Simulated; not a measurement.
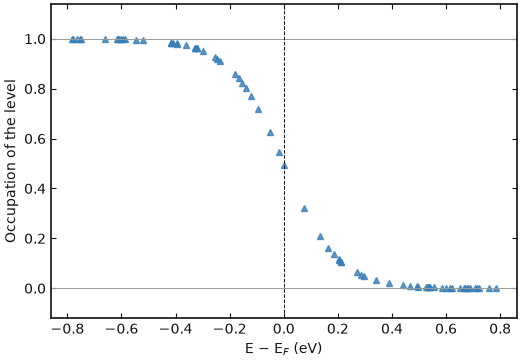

Occupations of the one-electron levels of the k mesh against their energy, from a run on Sn$_{2}$Pt, space group P1 (No. 1), 6 atoms in the cell, with the program.

Name the smearing function and its width.

Answer. Fermi-Dirac smearing with a width of 0.1 eV. The occupations stay between 0 and 1 and have long exponential tails; the slope at the Fermi level is 1/(4 × width).

Cost: the run behind this (6 atoms in its input) took 75 s on one thread of Intel Xeon Platinum 8375C (Ice Lake), with a peak memory of 0.87 GiB. The host was shared with other jobs. The program was a development build.
